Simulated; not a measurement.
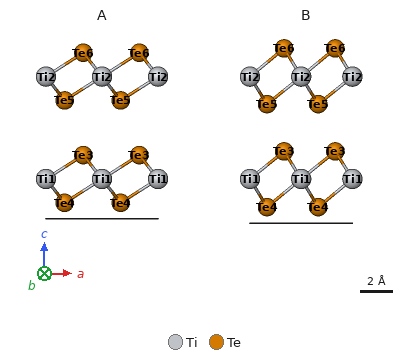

Two geometries of a free-standing layer of TiTe₂ (a generated structure, set up in P-3m1) (coarse preliminary run), drawn at one scale. One is the start of a relaxation, the other its converged end. Style: ball-and-stick. Shown: the 2 × 2 repeat of the cell, outlined in the plane, without the vacuum, along the b axis.

The calculation used DFT PBE+D3(BJ), scalar-relativistic, plane waves, PAW. (plane-wave cutoff 420 eV; k-point mesh 6 × 6 × 1; occupations gaussian; smearing width 0.1 eV; no spin polarisation; cell and atoms relaxed; force threshold 0.04 eV/Å; at most 70 steps)

Question: Which geometry has the lower energy?

Answer: Structure B is the relaxed one. The largest moves relative to the cell and the layer's centre, 0.27 Å, are those of Te4 and Te6. Te4 goes along the normal (−c). Ti stays in place. In the plane the drawn cell goes a 8.090 → 7.393 Å (−8.6 %), b 8.090 → 7.393 Å (−8.6 %). Among the contacts that change: Ti1–Te3 2.770 → 2.741 Å. Among the angles between lasting bonds that change: Te6–Ti2–Te6 93.8° → 83.8°, Ti1–Te4–Ti1 93.8° → 83.8°, Te5–Ti2–Te6 86.2° → 95.7°. After 5 accepted moves (6 points after the start) the energy has fallen by 0.908 eV per cell of the calculation. The largest force component goes from 0.91 to 0.029 eV/Å. At 1 point the geometry stayed and the basis and grid were re-selected for the new cell (energy shift of 3.8 meV per cell of the calculation at most each time). The program noted that it reset the height of the cell.

The PBE+D3(BJ) cell relaxation behind this (6 atoms in its input) took 1.7 min (wall time) on one thread of Intel Xeon 6975P-C (Granite Rapids), with a peak memory of 0.86 GiB. The command was `dft run input.yaml --threads 1 --pin off --max-ram 2560MiB --backend cpu --events-out ev --progress --plain --runs-dir out`. The host was shared, so the time is rough. The program was a development build.
